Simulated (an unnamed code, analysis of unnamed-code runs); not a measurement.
# Local vibrational mode of the N-H pair in ZnSe (HSE06)

Aim: the local vibrational mode of the N-H pair in ZnSe, to be set beside the measurement. Set-up: HSE06, 64-site cell, PBE lattice, 420 eV, k: the zone centre alone, relaxed with the hybrid, anharmonic cut along the mode. The model is a cell of 64 host atoms with N put on another atom's site and H put in between. The frequencies come from force constants among the defect atom and its neighbours, with the masses of the isotopes named. Exact exchange opens the gap, stiffens bonds and lessens the self-interaction error, at many times the cost.

Measured beforehand: N-H stretch, 1H: 3194 cm⁻¹ at 9 K, by FTIR absorption and Raman spectroscopy (quoted in “Hydrogen in Compound Semiconductors”, 1993, E.E. Haller, quoting earlier work). N-H wag, 1H: 783 cm⁻¹ at 9 K, by FTIR absorption and Raman spectroscopy (quoted in “Hydrogen in Compound Semiconductors”, 1993, E.E. Haller, quoting earlier work). The calculation is set beside it at the end.

Calculated with the unnamed code; plane-wave PAW DFT, HSE06; relaxation of all atoms of a defect supercell.

### Step 1. Set-up

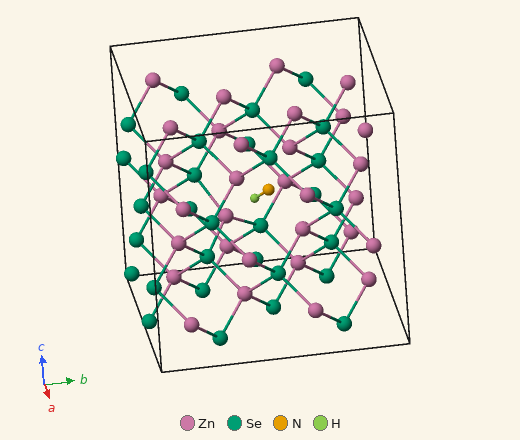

The cell as given, slightly off an axis (zinc pink, selenium teal, nitrogen orange, hydrogen green). Bonds to atoms that aren't drawn are left out.

The cell holds 65 atoms: 32 Zn, 31 Se, 1 N and 1 H. Cell: a = 11.464 Å, b = 11.464 Å, c = 11.464 Å, α = 90.0°, β = 90.0°, γ = 90.0°. It derives from ZnSe (space group F-43m). Nearest the centre at fractional (0.355, 0.355, 0.605): H65 at 0.39 Å, N16 at 0.64 Å, Zn12 at 2.54 Å, Zn57 at 2.64 Å, Zn27 at 2.64 Å, Zn42 at 2.64 Å, Se6 at 3.74 Å, Se7 at 3.74 Å.

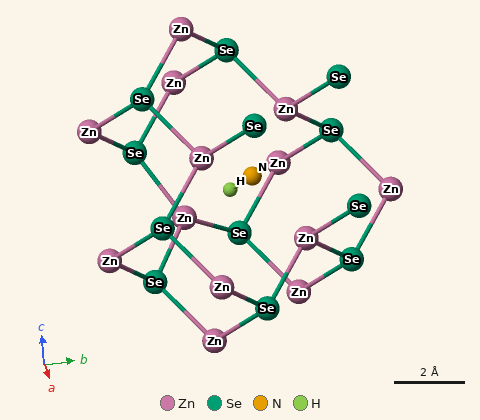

The atoms within 5 Å of the centre.

The host's primitive cell comes from a first run (plane-wave PAW DFT, PBE; relaxation of the host's cell and atoms): vectors of 4.053, 4.053 and 4.053 Å. That is 23.54 Å³ an atom, 3.4 % over the diffraction cell's volume. The supercell is built on it.

### Step 2. Relaxation, charge 0

Every later number rests on the structure around the defect, so the atoms are relaxed at the host's lattice first.

relax/input.yaml reads:

```yaml
relax:
  f_tol: 0.01
  max_steps: 80
  random_displacement: { amplitude: 0.02, seed: 288 }
crystal:
  lattice:
    - [11.46365881, 0.0, 0.0]
    - [0.0, 0.0, -11.46365881]
    - [0.0, 11.46365881, 0.0]
  atoms:
    - { symbol: Zn, position: [0.0, 0.0, 0.0] }
    - { symbol: Zn, position: [0.0, 0.25, 0.25] }
    - { symbol: Zn, position: [0.25, 0.0, 0.25] }
    - { symbol: Zn, position: [0.25, 0.25, 0.0] }
    - { symbol: Se, position: [0.125, 0.125, 0.125] }
    - { symbol: Se, position: [0.125, 0.375, 0.375] }
    - { symbol: Se, position: [0.375, 0.125, 0.375] }
    - { symbol: Se, position: [0.375, 0.375, 0.125] }
    - { symbol: Zn, position: [0.0, 0.0, 0.5] }
    - { symbol: Zn, position: [0.0, 0.25, 0.75] }
    - { symbol: Zn, position: [0.25, 0.0, 0.75] }
    - { symbol: Zn, position: [0.227337078, 0.227337078, 0.477337078] }
    - { symbol: Se, position: [0.125, 0.125, 0.625] }
    - { symbol: Se, position: [0.125, 0.375, 0.875] }
    - { symbol: Se, position: [0.375, 0.125, 0.875] }
    - { symbol: "N", position: [0.387587604, 0.387587604, 0.637587604] }
    - { symbol: Zn, position: [0.0, 0.5, 0.0] }
    - { symbol: Zn, position: [0.0, 0.75, 0.25] }
    - { symbol: Zn, position: [0.25, 0.5, 0.25] }
    - { symbol: Zn, position: [0.25, 0.75, 0.0] }
    - { symbol: Se, position: [0.125, 0.625, 0.125] }
    - { symbol: Se, position: [0.125, 0.875, 0.375] }
    - { symbol: Se, position: [0.375, 0.625, 0.375] }
    - { symbol: Se, position: [0.375, 0.875, 0.125] }
    - { symbol: Zn, position: [0.0, 0.5, 0.5] }
    - { symbol: Zn, position: [0.0, 0.75, 0.75] }
    - { symbol: Zn, position: [0.25, 0.5, 0.75] }
    - { symbol: Zn, position: [0.25, 0.75, 0.5] }
    - { symbol: Se, position: [0.125, 0.625, 0.625] }
    - { symbol: Se, position: [0.125, 0.875, 0.875] }
    - { symbol: Se, position: [0.375, 0.625, 0.875] }
    - { symbol: Se, position: [0.375, 0.875, 0.625] }
    - { symbol: Zn, position: [0.5, 0.0, 0.0] }
    - { symbol: Zn, position: [0.5, 0.25, 0.25] }
    - { symbol: Zn, position: [0.75, 0.0, 0.25] }
    - { symbol: Zn, position: [0.75, 0.25, 0.0] }
    - { symbol: Se, position: [0.625, 0.125, 0.125] }
    - { symbol: Se, position: [0.625, 0.375, 0.375] }
    - { symbol: Se, position: [0.875, 0.125, 0.375] }
    - { symbol: Se, position: [0.875, 0.375, 0.125] }
    - { symbol: Zn, position: [0.5, 0.0, 0.5] }
    - { symbol: Zn, position: [0.5, 0.25, 0.75] }
    - { symbol: Zn, position: [0.75, 0.0, 0.75] }
    - { symbol: Zn, position: [0.75, 0.25, 0.5] }
    - { symbol: Se, position: [0.625, 0.125, 0.625] }
    - { symbol: Se, position: [0.625, 0.375, 0.875] }
    - { symbol: Se, position: [0.875, 0.125, 0.875] }
    - { symbol: Se, position: [0.875, 0.375, 0.625] }
    - { symbol: Zn, position: [0.5, 0.5, 0.0] }
    - { symbol: Zn, position: [0.5, 0.75, 0.25] }
    - { symbol: Zn, position: [0.75, 0.5, 0.25] }
    - { symbol: Zn, position: [0.75, 0.75, 0.0] }
    - { symbol: Se, position: [0.625, 0.625, 0.125] }
    - { symbol: Se, position: [0.625, 0.875, 0.375] }
    - { symbol: Se, position: [0.875, 0.625, 0.375] }
    - { symbol: Se, position: [0.875, 0.875, 0.125] }
    - { symbol: Zn, position: [0.5, 0.5, 0.5] }
    - { symbol: Zn, position: [0.5, 0.75, 0.75] }
    - { symbol: Zn, position: [0.75, 0.5, 0.75] }
    - { symbol: Zn, position: [0.75, 0.75, 0.5] }
    - { symbol: Se, position: [0.625, 0.625, 0.625] }
    - { symbol: Se, position: [0.625, 0.875, 0.875] }
    - { symbol: Se, position: [0.875, 0.625, 0.875] }
    - { symbol: Se, position: [0.875, 0.875, 0.625] }
    - { symbol: H, position: [0.335271, 0.335271, 0.585271] }
basis:
  ecutwfc: 420
  xc_grid: 2
hamiltonian:
  xc: hse06
kpoints:
  mp_grid: { grid: [1, 1, 1] }
scf:
  occupations: { method: fermi_dirac, width: 0.01 }
  max_iter: 120
output:
  forces: true
checkpoint:
  write: "../relax.run"
  compress: false
  write_wavefunctions: true
  write_every: 100000
```

On the command line:

```sh
dft run input.yaml --threads 32 --pin off --max-ram 84787MiB --backend cuda --events-out ev --progress --plain --runs-dir out --max-vram 78GiB
```

Output:

```text
[...]
Engine: dft, aarch64-unknown-linux-gnu
[...]
Pseudopotential: Zn, paw, valence charge 12, recommended cutoff 420 eV (normal), Zn.paw
Pseudopotential: Se, paw, valence charge 16, recommended cutoff 420 eV (normal), Se.paw
Pseudopotential: N, paw, valence charge 5, recommended cutoff 420 eV (normal), N.paw
Pseudopotential: H, paw, valence charge 1, recommended cutoff 420 eV (normal), H.paw
Functional definition: HSE06
[...]
Crystal: 65 atoms, lattice volume = 1506.502 Å³
Basis set: ecut = 420 eV, 29423 PW (Γ), exchange–correlation on 160×160×160 points (8 copies of the dense FFT grid, shifted against one another)
Bands: 532, of which v1, the nominal top of the filled ones, is band 443 counted from 1 (442 counted from 0)
[...]
k-points: 1
[...]
SCF 21 converged in 2 iterations: F = -276243.415031 eV  dr2 = 1.60e-9
[...]
hybrid outer 2: dexx = +1.910e-10 eV, tail = 3.31e-9 eV, Δε = 5.16e-5 eV (about 1.49e-4 eV left of the loop's levels), ΔF = 2.95e-5 eV/Å (tail 5.25e-4)
relax step   7: F+E_penalty+E_count = -276243.41503104 eV  Δ(F+E_penalty+E_count) = -8.731e-10 eV  max|allowed force component| = 7.385e-3 eV/Å  Δτ_max = 0.0000 Å  (4 SCF iters, accepted)
hybrid SCF converged: 2 outer / 4 inner (+0 warm-up), last move |dexx| = 1.91e-10 eV, tail = 3.31e-9 eV
[...]
Free energy (F): -276243.415031 eV
[...]
Fermi energy:    6.672194 eV
--- Per-component energies (eV) ---
[...]
--- Forces (eV/Å), atoms counted from 1 ---
[...]
--- Band table (eV) ---
[...]
--- Relaxed structure (7 steps of the walk, 7 accepted, 0 SCFs on fresh bases) ---
[...]
```

Elapsed: 44 s, on 1 × NVIDIA GB200 with 32 threads of Arm Neoverse V2, shared host; peak memory 2.4 GiB.

Step by step:

| step | energy less that of the first step (eV) | largest force component (eV/Å) |
| --- | --- | --- |
| 1 | 0.0000 | 1.4428 |
| 2 | -1.1937 | 1.0647 |
| 3 | -1.6859 | 0.2718 |
| 4 | -1.7598 | 0.1752 |
| 5 | -1.7703 | 0.0568 |
| 6 | -1.7719 | 0.0073 |
| 7 | -1.7719 | 0.0074 |

The atoms that moved most (Å, from the sites as typed, ahead of the random displacement, the mean shift of all atoms taken out):

| atom | dx | dy | dz | length |
| --- | --- | --- | --- | --- |
| Zn42 | -0.146 | -0.146 | -0.341 | 0.399 |
| Zn57 | -0.146 | 0.342 | 0.145 | 0.399 |
| Zn27 | 0.341 | -0.145 | 0.146 | 0.399 |
| Zn12 | -0.163 | -0.162 | 0.163 | 0.282 |
| H65 | 0.094 | 0.094 | -0.095 | 0.163 |
| N16 | 0.082 | 0.082 | -0.082 | 0.143 |
| Se38 | -0.077 | 0.082 | -0.027 | 0.116 |
| Se29 | 0.082 | 0.027 | 0.077 | 0.116 |

The atoms nearest to the centre after the run:

| atom | distance (Å) |
| --- | --- |
| H65 | 0.229 |
| N16 | 0.790 |
| Zn42 | 2.309 |
| Zn57 | 2.313 |
| Zn27 | 2.313 |
| Zn12 | 2.817 |
| Se7 | 3.802 |
| Se13 | 3.803 |
| Se6 | 3.805 |

Neighbours of the added atoms: H65: N16 1.02, Zn27 2.44, Zn57 2.44 Å.

Numbers from this step:

```
free energy : -276243.4150 eV
```

The relaxation ends 27 meV an atom lower than the displaced start, with a largest force component of 0.0074 eV/Å.

### Step 3. Local vibrational modes

A local mode lives on the defect and the atoms next to it, so only the sites listed in the input are displaced, which costs far fewer SCF runs than the whole cell would.

This step: plane-wave PAW DFT, HSE06; finite-displacement force constants among the atoms nearest to a defect, the others at rest.

modes/input.yaml reads:

```yaml
crystal:
  lattice:
    - [11.46365881, 0.0, 0.0]
    - [0.0, 0.0, -11.46365881]
    - [0.0, 11.46365881, 0.0]
  atoms:
    - { symbol: Zn, position: [-0.000451149, -0.000164596, -0.001615561] }
    - { symbol: Zn, position: [-0.005493067, 0.249533368, 0.244482252] }
    - { symbol: Zn, position: [0.249308008, -0.005270475, 0.244488813] }
    - { symbol: Zn, position: [0.249435939, 0.249663493, -0.003614384] }
    - { symbol: Se, position: [0.124742398, 0.124971278, 0.123657256] }
    - { symbol: Se, position: [0.120904888, 0.376076802, 0.370961273] }
    - { symbol: Se, position: [0.375836978, 0.121176982, 0.370924833] }
    - { symbol: Se, position: [0.375006933, 0.375286914, 0.123302064] }
    - { symbol: Zn, position: [-0.005556359, -0.005278093, 0.499293241] }
    - { symbol: Zn, position: [-0.000257777, 0.255060334, 0.751139573] }
    - { symbol: Zn, position: [0.254791583, -7.3141e-05, 0.75112851] }
    - { symbol: Zn, position: [0.213191433, 0.213419415, 0.463228768] }
    - { symbol: Se, position: [0.120899671, 0.121157769, 0.625853617] }
    - { symbol: Se, position: [0.132228999, 0.377628981, 0.868423284] }
    - { symbol: Se, position: [0.37734952, 0.132454128, 0.868369395] }
    - { symbol: "N", position: [0.394809623, 0.395072396, 0.644841612] }
    - { symbol: Zn, position: [0.004539443, 0.498784594, -0.003132702] }
    - { symbol: Zn, position: [-0.000358688, 0.748591311, 0.249575861] }
    - { symbol: Zn, position: [0.254809774, 0.501342779, 0.249767307] }
    - { symbol: Zn, position: [0.250355025, 0.748528295, -0.001719441] }
    - { symbol: Se, position: [0.126325369, 0.62405154, 0.125412081] }
    - { symbol: Se, position: [0.124742957, 0.873913701, 0.374745183] }
    - { symbol: Se, position: [0.377398592, 0.618626655, 0.382239315] }
    - { symbol: Se, position: [0.376898767, 0.873050833, 0.122820879] }
    - { symbol: Zn, position: [-0.000324864, 0.501417519, 0.504809587] }
    - { symbol: Zn, position: [0.004605368, 0.747036079, 0.74853112] }
    - { symbol: Zn, position: [0.279828706, 0.487579237, 0.737405951] }
    - { symbol: Zn, position: [0.249439297, 0.746654624, 0.499448225] }
    - { symbol: Se, position: [0.132229286, 0.618624536, 0.627379212] }
    - { symbol: Se, position: [0.126282362, 0.875648728, 0.873841306] }
    - { symbol: Se, position: [0.377688701, 0.625173504, 0.874955831] }
    - { symbol: Se, position: [0.375035571, 0.873512251, 0.625025632] }
    - { symbol: Zn, position: [0.498512808, 0.004830455, -0.003146384] }
    - { symbol: Zn, position: [0.501167467, 0.255076394, 0.249697422] }
    - { symbol: Zn, position: [0.74835605, -0.000165887, 0.24961384] }
    - { symbol: Zn, position: [0.74826437, 0.250609498, -0.001753313] }
    - { symbol: Se, position: [0.623856274, 0.126543979, 0.125429651] }
    - { symbol: Se, position: [0.618349727, 0.37764613, 0.382207619] }
    - { symbol: Se, position: [0.873635941, 0.124991124, 0.374760135] }
    - { symbol: Se, position: [0.87281515, 0.377115577, 0.122825501] }
    - { symbol: Zn, position: [0.501113502, -3.3979e-05, 0.504790598] }
    - { symbol: Zn, position: [0.487351984, 0.280065628, 0.737309886] }
    - { symbol: Zn, position: [0.746805658, 0.004811212, 0.748542204] }
    - { symbol: Zn, position: [0.746366233, 0.249694154, 0.499427312] }
    - { symbol: Se, position: [0.618387754, 0.132448275, 0.627369745] }
    - { symbol: Se, position: [0.624897391, 0.377939484, 0.874919702] }
    - { symbol: Se, position: [0.875420018, 0.126547898, 0.873830608] }
    - { symbol: Se, position: [0.873289331, 0.375251248, 0.625022536] }
    - { symbol: Zn, position: [0.502424403, 0.502699303, 0.001273474] }
    - { symbol: Zn, position: [0.498572646, 0.747057448, 0.254572793] }
    - { symbol: Zn, position: [0.746818444, 0.498772441, 0.254591893] }
    - { symbol: Zn, position: [0.750538972, 0.750776674, 0.000543129] }
    - { symbol: Se, position: [0.626049822, 0.626285818, 0.127771445] }
    - { symbol: Se, position: [0.623852331, 0.875645051, 0.376329969] }
    - { symbol: Se, position: [0.875406632, 0.62410814, 0.376290569] }
    - { symbol: Se, position: [0.875332015, 0.875566225, 0.125368992] }
    - { symbol: Zn, position: [0.487324948, 0.487679024, 0.529865424] }
    - { symbol: Zn, position: [0.502472379, 0.751488714, 0.752474922] }
    - { symbol: Zn, position: [0.751250141, 0.502658604, 0.752459356] }
    - { symbol: Zn, position: [0.748287548, 0.74853773, 0.500391067] }
    - { symbol: Se, position: [0.624935863, 0.625170765, 0.627707057] }
    - { symbol: Se, position: [0.626051819, 0.877995641, 0.876098142] }
    - { symbol: Se, position: [0.877746139, 0.626300427, 0.876053765] }
    - { symbol: Se, position: [0.872822324, 0.87307237, 0.626921262] }
    - { symbol: H, position: [0.343498949, 0.343820741, 0.593508681] }
basis:
  ecutwfc: 420
  xc_grid: 2
hamiltonian:
  xc: hse06
kpoints:
  mp_grid: { grid: [1, 1, 1] }
scf:
  occupations: { method: fermi_dirac, width: 0.01 }
  max_iter: 120
output: {}
checkpoint:
  read: "../relax.run"
phonons:
  supercell: [1, 1, 1]
  displaced_sites: [15, 64]
```

Output:

```text
Warning: basis.xc_grid 2: finite-displacement phonons take 3 at the least, and a number is run as typed, so the frequencies can be off [figures from the program's tests cut]
[...]
Crystal: 65 atoms, lattice volume = 1506.502 Å³
Basis set: ecut = 420 eV, 29423 PW (Γ), exchange–correlation on 160×160×160 points (8 copies of the dense FFT grid, shifted against one another)
Bands: 532, of which v1, the nominal top of the filled ones, is band 443 counted from 1 (442 counted from 0)
[...]
SCF iter   1: F=—  HF=-276243.414970 eV  |Δ(HF+E_count)|=         —  Δρ=1.08e-8  dr2=1.37e-12 sched 1.00e-12)  Hψ=1352
SCF iter   2: F=-276243.414970 eV  HF=-276243.414970 eV  |Δ(HF+E_count)|=    0.00e0  Δρ=5.21e-9  dr2=2.52e-13 sched 1.00e-12)  Hψ=986
SCF 42 converged in 2 iterations: F = -276243.414970 eV  dr2 = 2.52e-13
[...]
--- Band table (eV) ---
[...]
--- Phonons: 12 displaced members + reference (amplitude 0.0025 Å, Σ member SCF iterations 180) ---
  symmetry images taken by strict's conditions (phonons.symmetry_images: auto; settled by no image being taken that strict refuses)
  force constants formed among 2 of 65 sites (N 15, H 64); the other 63 at rest. The modes move the named sites alone.
  the frequencies, the zero-point energy and the sums are of the block with the acoustic sum rule laid on its rows. Row sums over every site: 4.4e-4 eV/Å² at the most
  transpose residual: 8.8e-5 eV/Å²
  largest component of a force at the reference: 7.0e-3 eV/Å on a named site, 7.4e-3 eV/Å on a site at rest
  frequencies among the named sites at Γ of the cell (cm⁻¹): 362.94 483.16 483.50 848.39 848.54 3476.89
  unstable modes among the named sites: 0
  frequencies as built, with no sum rule (cm⁻¹): 362.97 483.17 483.50 848.38 848.54 3476.90
  zero-point energy: 0.403161 eV/cell   skipped modes (ω ≤ 0): 0
  not written: the harmonic force-constant file, the file of eigenvectors (these modes' are written with the force constants), the density of states and the dispersion, which are of every site
[...]
[key lines of the parts left out:]
Free energy (F): -276243.415031 eV
Fermi energy:    6.672193 eV
```

Wall time 70 s (1 × NVIDIA GB200 with 32 threads); peak memory 4.3 GiB.

Read from the output:

* free energy: -276243.4150 eV

The modes with the largest weight on the probed atoms (the light atom of a pair), for the masses of each isotope. Modes of the displaced atoms (local only where they lie over the host's phonons):

| isotopes | mode (cm⁻¹) | share of the defect atoms |
| --- | --- | --- |
| H | 3477 | 0.936 |
| H | 848.6 | 0.904 |
| H | 848.5 | 0.904 |
| D | 2538 | 0.878 |
| D | 643.5 | 0.634 |
| D | 643.3 | 0.634 |

(Part 1 of 2 ends here.)

[Logs are printed without paths, hosts, clocks, repeated set-up lines and the standing remarks that a program may print on its own settings, such as how far it seeks lower states.]

[Hosts, paths, dates, database ids (printed as entryN), source tags and the programs' standing remarks are cut or masked in the printed files.]

[For some hosts the program warned that the k-mesh of the response run may be too coarse for force constants and the static dielectric constant; such warnings are not shown here.]
